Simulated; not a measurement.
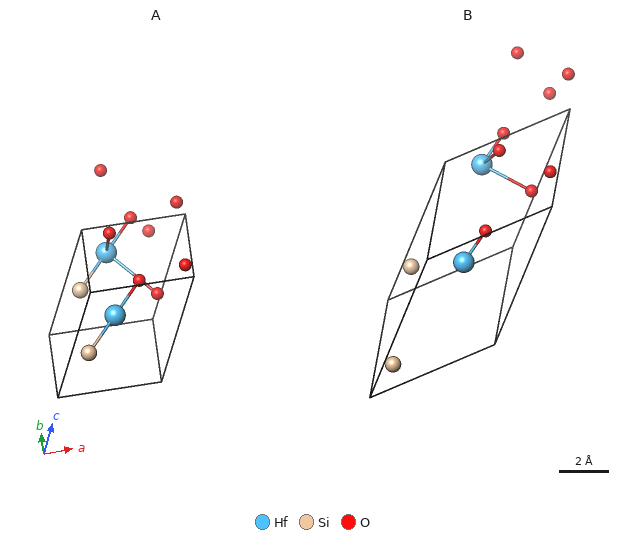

Two geometries of solid HfSiO$_{4}$ (a generated structure, set up in R3m) (coarse preliminary run), drawn at one scale. One is the start of a relaxation, the other its converged end. Style: ball-and-stick. Shown: the cell of the calculation, repeated 1 × 2 × 1 with one cell outlined, from a free direction.

Theory: DFT PBE, scalar-relativistic, plane waves, PAW. Set-up: plane-wave cutoff 420 eV; k-point mesh 6 × 6 × 6; occupations gaussian; smearing width 0.1 eV; no spin polarisation; cell and atoms relaxed; force threshold 0.04 eV/Å; at most 70 steps.

Which geometry has the lower energy?

Structure B is the relaxed one. The largest move relative to the cell is that of the Si atom, 2.06 Å along [−1 −1 −1]. By element the largest moves are Si 2.06 Å, O 1.08 Å, Hf 0.32 Å. Cell: a = b = c 4.625 → 6.124 Å (+32.4 %), α 71.7° → 49.7°, β 71.7° → 49.7°, γ 71.7° → 49.7°. Volume +41.8 %. Among the contacts that change: Hf–Si 2.096 → 5.677 Å, O–O 1.756 → 2.691 Å, O–Si 2.119 → 1.554 Å, Hf–O 2.819 → 2.590 Å. Near contacts open: Hf–Si (2.10 → 5.68 Å). Among the angles between lasting bonds that change: Hf–O–Hf 148.0° → 167.1°, Hf–O–Si 85.5° → 88.7°. The space group stays R3m (No. 160). After 27 accepted moves (34 points after the start) the energy has fallen by 2701 meV per atom. The largest force component goes from 14 to 0.028 eV/Å. The pressure goes from 8.68 to 0.03 GPa. The line search rejected the trial step at point 30 of the run, counted from 0. The SCF was repeated 6 times at an unchanged geometry on a basis and grid sized afresh for the cell, which shifted the energy by 42.0 meV per atom at most.

Timing: the PBE cell relaxation behind this (6 atoms in its input) took 7.8 min on one thread of Intel Xeon at 2.7 GHz, with a peak memory of 0.48 GiB. Launch command: `dft run input.yaml --threads 1 --pin off --max-ram 2560MiB --backend cpu --events-out ev --progress --plain --runs-dir out`. The host was shared, and the program was a development build.
